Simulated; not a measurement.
PbO2 (9 atoms in the cell), run with an electronic-structure code.

```
crystal:
  lattice:
    - [-2.36639376, 2.36639376, 3.37848447]
    - [2.36639376, -2.36639376, 3.37848447]
    - [2.36639376, 2.36639376, -3.37848447]
  atoms:
    - { symbol: Pb, position: [0.0, 0.0, 0.0] }
    - { symbol: Pb, position: [0.25, 0.75, 0.5] }
    - { symbol: Pb, position: [0.75, 0.25, 0.5] }
    - { symbol: O, position: [0.6361884376, 0.9663162539, 0.0] }
    - { symbol: O, position: [0.3638115624, 0.3638115624, 0.3301278162] }
    - { symbol: O, position: [0.5, 0.0, 0.5] }
    - { symbol: O, position: [0.9663162539, 0.6361884376, 0.0] }
    - { symbol: O, position: [0.0336837461, 0.0336837461, 0.6698721838] }
    - { symbol: O, position: [0.0, 0.5, 0.5] }
basis:
  ecutwfc: 420
kpoints:
  mp_grid: { grid: [10, 10, 10] }
hamiltonian:
  xc: pbe
scf:
  occupations: { method: gaussian, width: 0.1 }
  max_iter: 60
output:
  forces: true
  eigenvalues: true
  stress: true
```

Run as:
```bash
dft run input.yaml --threads 1 --pin off --max-ram 2560MiB --backend cpu --events-out ev --progress --plain --runs-dir out
```

**Will this run converge, and how?**

It converged, after 9 iterations. The residual falls at every step. The input holds a fault (a lattice far too small). The SCF closed all the same, which doesn't make the results meaningful for the real system.

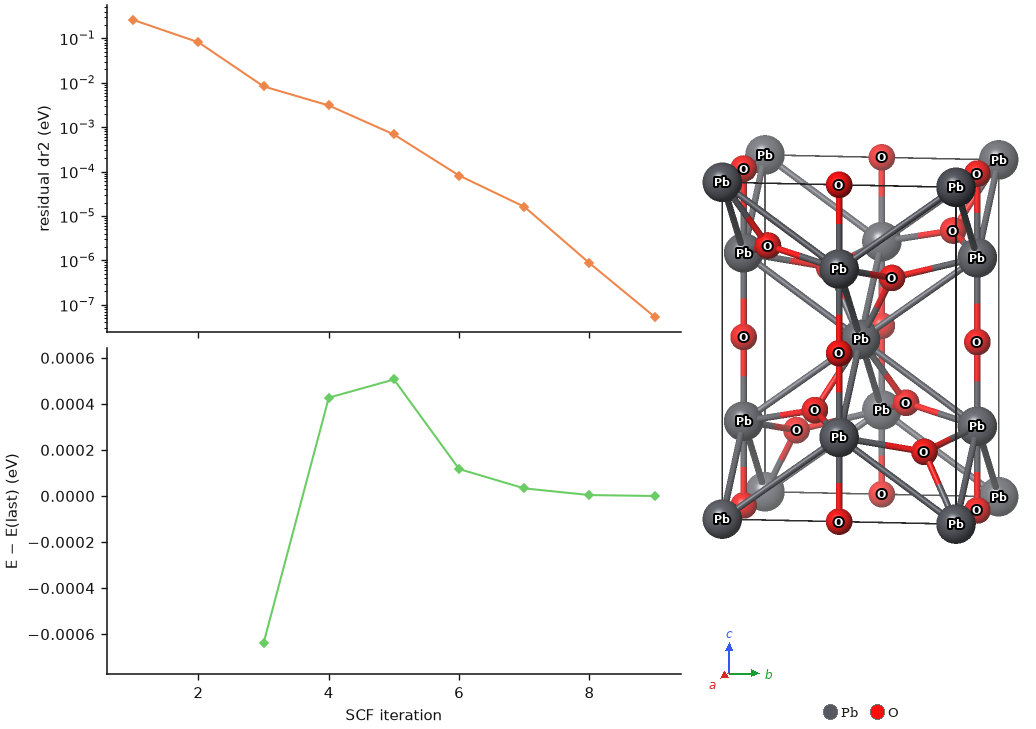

Beside the plot: the structure in its conventional cell.

SCF iterations of a calculation: density residual dr2, Harris–Foulkes energy less its last value. The starting density is a sum of atomic densities corrected by a trained network. The first two energies lie far off the scale and aren't drawn.

The run behind this (9 atoms in its input) needed 49 s of wall time on one thread of Intel Xeon Platinum 8375C (Ice Lake), with a peak memory of 0.56 GiB. The host was shared, and the program was a development build.
